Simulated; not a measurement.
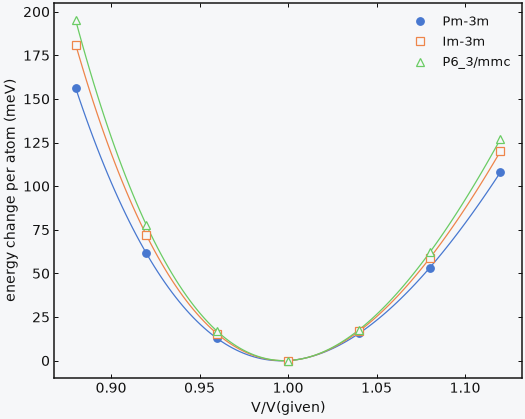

Figure. Energy change per atom against V/V(given), with one curve for each structure, for Rh. Each energy curve has its own zero, so the curves don't rank the structures.

Settings that differ: Pm-3m: k mesh 14×14×14; Im-3m: k mesh 16×16×16; P6_3/mmc: k mesh 15×15×4; V(given) differs: Pm-3m 16.60 Å³/atom, Im-3m 14.71 Å³/atom, P6_3/mmc 14.28 Å³/atom.

The fitted equilibrium volumes, smallest first, are P6_3/mmc 14.25, Im-3m 14.67, Pm-3m 16.54 Å³/atom. The fitted bulk moduli, smallest first, are Pm-3m 173, Im-3m 220, P6_3/mmc 242 GPa.

How it was computed, with an electronic-structure code: plane-wave DFT, scalar-relativistic PAW made under PBE with cores redone for the functional, no dispersion; the given relaxed cell is scaled uniformly, energy at zero smearing counts from the unscaled cell, pressure at the given Fermi-Dirac smearing is positive in compression. Level: revPBE, no spin polarisation.

- wave cutoff: 420 eV
- smearing width: 0.1 eV

Cost: 21 timed runs behind this (revPBE equation of state) took 0.74 to 6.6 s of wall time each (median 0.88 s), on 2 threads of Arm Neoverse V1 or Arm Neoverse V2 (where recorded). Some hosts were shared with other jobs. The program was a development build.
